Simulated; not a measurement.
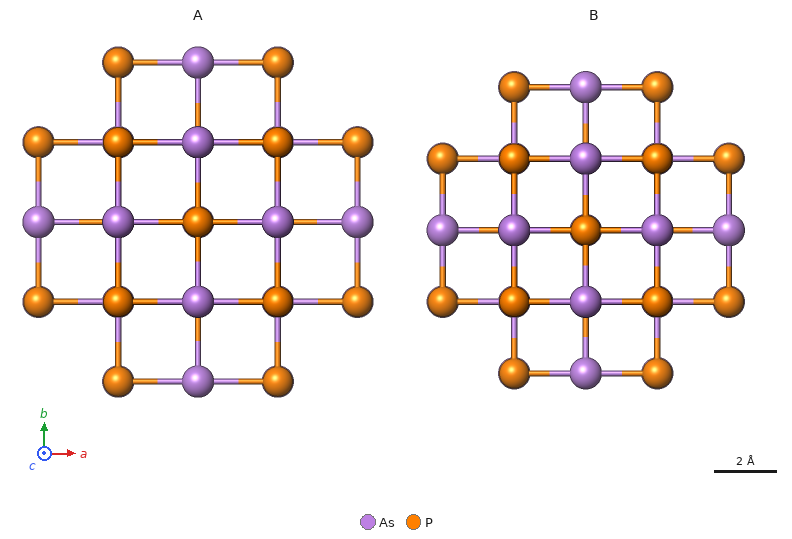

Two geometries of a crystal of AsP (a generated structure, set up in Fm-3m), drawn at one scale. One is the start of a relaxation, the other its converged end. A ball-and-stick model of the conventional cell (4 times the calculation's cell), seen along the c axis. Lengths and directions refer to the drawn axes.

Computed with DFT, PBE, PAW with the program's default frozen-core files, scalar-relativistic. (plane-wave cutoff 420 eV; k-point mesh 12 × 12 × 12; occupations fermi dirac; smearing width 0.08 eV; no spin polarisation; cell and atoms relaxed; force threshold 0.005 eV/Å; at most 80 steps)

Q: Which one is relaxed?

A: Structure A is the relaxed one. Case: cell and atoms relaxed from a first guess. No atom moves by more than 0.005 Å relative to the cell. The volume changes by +38.6 %, with a = b = c 4.676 → 5.214 Å (+11.5 %). Among the contacts that change: As–As 3.306 → 3.687 Å, As–P 2.338 → 2.607 Å. The space group stays Fm-3m (No. 225). The energy falls by 659 meV per atom in 7 accepted moves (9 points after the start). All forces vanish by symmetry, so only the cell relaxes. The pressure goes from 58.12 to 0.00 GPa. The SCF was repeated twice at an unchanged geometry on a basis and grid sized afresh for the cell, which shifted the energy by 8.0 meV per atom at most. The run took about 8 core-seconds on a shared host.
